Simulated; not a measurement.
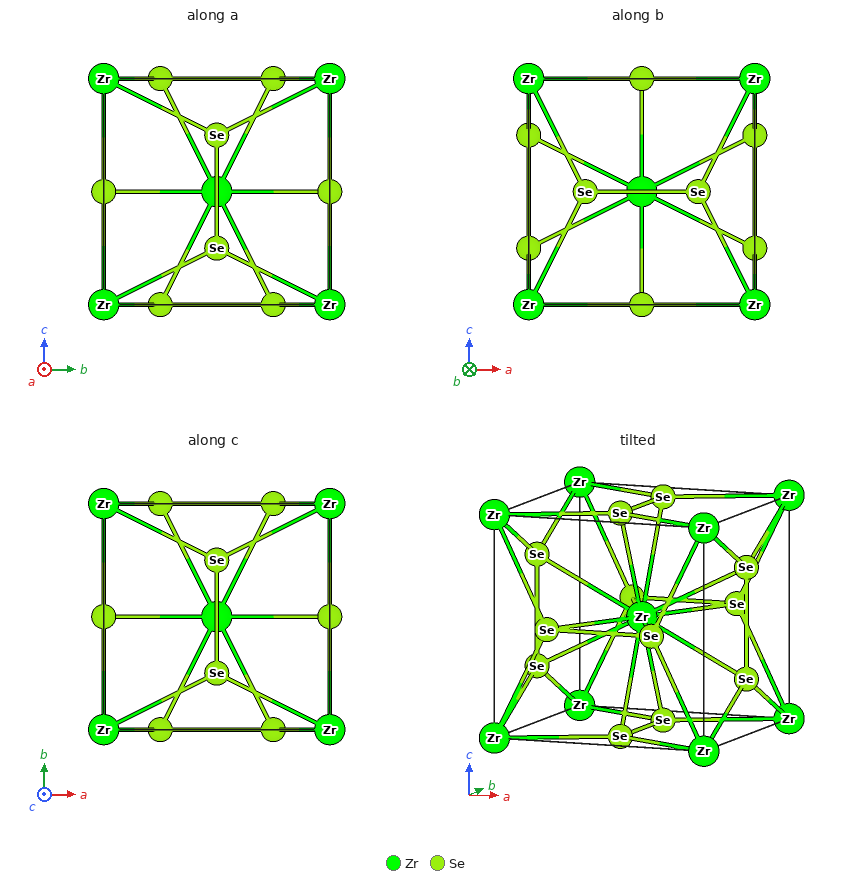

Shown here is a ball-and-stick view of the crystal, taken along the a axis, along the b axis, along the c axis and slightly off an axis. One conventional unit cell is outlined, and atoms on its boundary appear in each equivalent place.

Lattice parameters: a = 5.4040 Å, b = 5.4040 Å, c = 5.4040 Å, α = 90.000°, β = 90.000°, γ = 90.000°.

Question: Reconstruct the structure as a CIF in P1 with every atom of the cell.

Answer:
```cif
data_structure
_symmetry_space_group_name_H-M 'P 1'
_symmetry_Int_Tables_number 1
_cell_length_a 5.4040
_cell_length_b 5.4040
_cell_length_c 5.4040
_cell_angle_alpha 90.000
_cell_angle_beta 90.000
_cell_angle_gamma 90.000
_cell_volume 157.82
loop_
_atom_site_label
_atom_site_type_symbol
_atom_site_fract_x
_atom_site_fract_y
_atom_site_fract_z
_atom_site_occupancy
Zr1 Zr 0.0000 0.0000 0.0000 1
Zr2 Zr 0.5000 0.5000 0.5000 1
Se1 Se 0.0000 0.5000 0.2500 1
Se2 Se 0.0000 0.5000 0.7500 1
Se3 Se 0.2500 0.0000 0.5000 1
Se4 Se 0.7500 0.0000 0.5000 1
Se5 Se 0.5000 0.7500 0.0000 1
Se6 Se 0.5000 0.2500 0.0000 1
```

The structure comes from a structure type filled with these elements by a generator (whether the compound takes this form wasn't checked). A relaxation with the program, DFT PBE, scalar-relativistic, plane waves, PAW gave the geometry drawn.

Cost: the PBE cell relaxation behind this (8 atoms in its input) took 29 s (wall time) on one thread of Intel Xeon 6975P-C (Granite Rapids), with a peak memory of 0.67 GiB. Launch command: `dft run input.yaml --threads 1 --pin off --max-ram 2560MiB --backend cpu --events-out ev --progress --plain --runs-dir out`. The host was shared, and the program was a development build.
